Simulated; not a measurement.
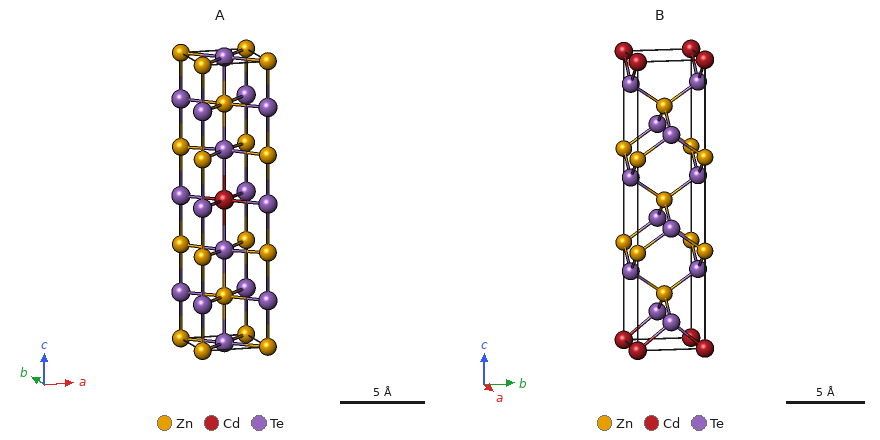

Two structures of Zn5CdTe6, each relaxed to rest (conventional cells in solid outline, small ones repeated, not to one scale). Method: DFT PBE, scalar-relativistic, plane waves, PAW, without spin polarisation.

State the structure in each panel.

Answer. A: 12 atoms a cell on a primitive tetragonal lattice, P4/mmm. B: 12 atoms a cell on a primitive tetragonal lattice, P-4m2.

Which is the more stable form at this level of theory?

Answer. B is lower, by 284 meV/atom at this level of theory (energies at zero smearing). Volumes: A 24.9, B 30.6 Å³/atom.

One or both may be structure types tried for this composition rather than known phases.

Cost: of two timed runs behind this (PBE cell relaxation), the shorter took 4.9 min of wall time and the longer 11 min, on one thread of Intel Xeon Platinum 8259CL (Skylake/Cascade Lake). Shared hosts; development build.
